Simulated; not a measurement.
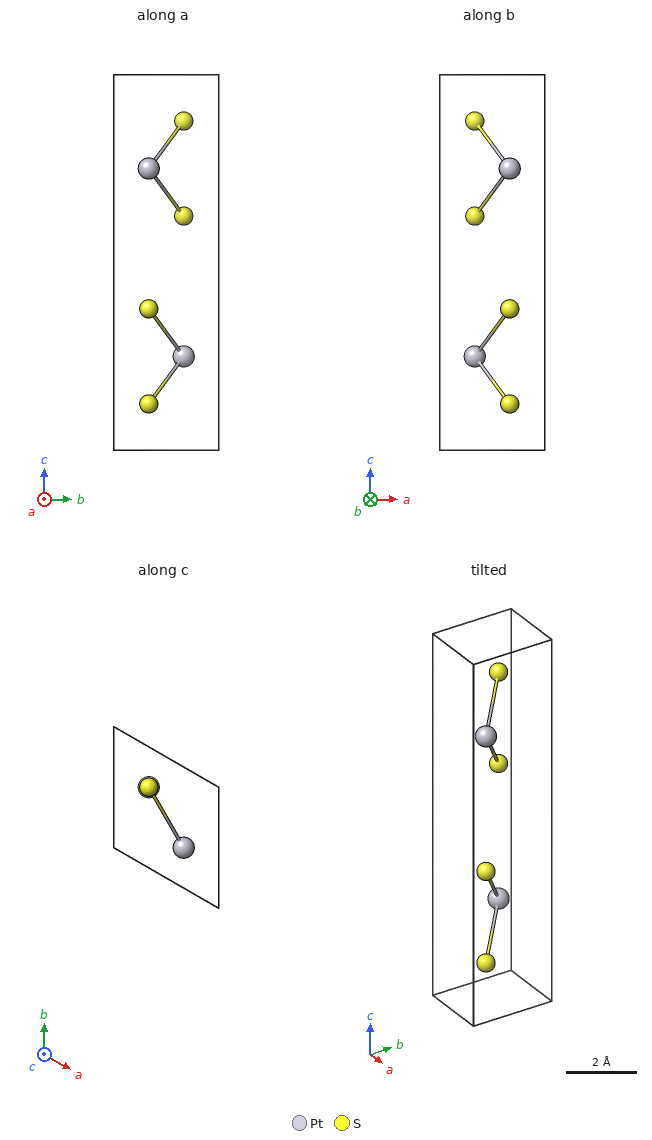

A ball-and-stick rendering, viewed along the a axis, along the b axis, along the c axis and slightly off an axis. The wireframe shows the conventional unit cell.

Lattice parameters: a = 3.5032 Å, b = 3.5032 Å, c = 10.8729 Å, α = 90.000°, β = 90.000°, γ = 120.000°.

**Record the structure as a CIF in P1 with every atom of the cell, with free fractional coordinates to two decimals.**

```cif
data_structure
_symmetry_space_group_name_H-M 'P 1'
_symmetry_Int_Tables_number 1
_cell_length_a 3.5032
_cell_length_b 3.5032
_cell_length_c 10.8729
_cell_angle_alpha 90.000
_cell_angle_beta 90.000
_cell_angle_gamma 120.000
_cell_volume 115.56
loop_
_atom_site_label
_atom_site_type_symbol
_atom_site_fract_x
_atom_site_fract_y
_atom_site_fract_z
_atom_site_occupancy
Pt1 Pt 0.3333 0.6667 0.25 1
Pt2 Pt 0.6667 0.3333 0.75 1
S1 S 0.3333 0.6667 0.62 1
S2 S 0.6667 0.3333 0.12 1
S3 S 0.3333 0.6667 0.88 1
S4 S 0.6667 0.3333 0.38 1
```

Its origin is a random cell made by a generator, so it need not be a real form of the compound. Earlier steps of the study may have refined or changed the cell and positions. The program was used for an electronic-structure calculation on it.

Time and hardware: the PBE single point behind this (6 atoms in its input) took 12 s (wall time) on one thread of Arm Neoverse V2, with a peak memory of 0.41 GiB. The command was `dft run input.yaml --threads 1 --pin off --max-ram 2560MiB --backend cpu --events-out ev --progress --plain --runs-dir out`. The host was shared, and the program was a development build.
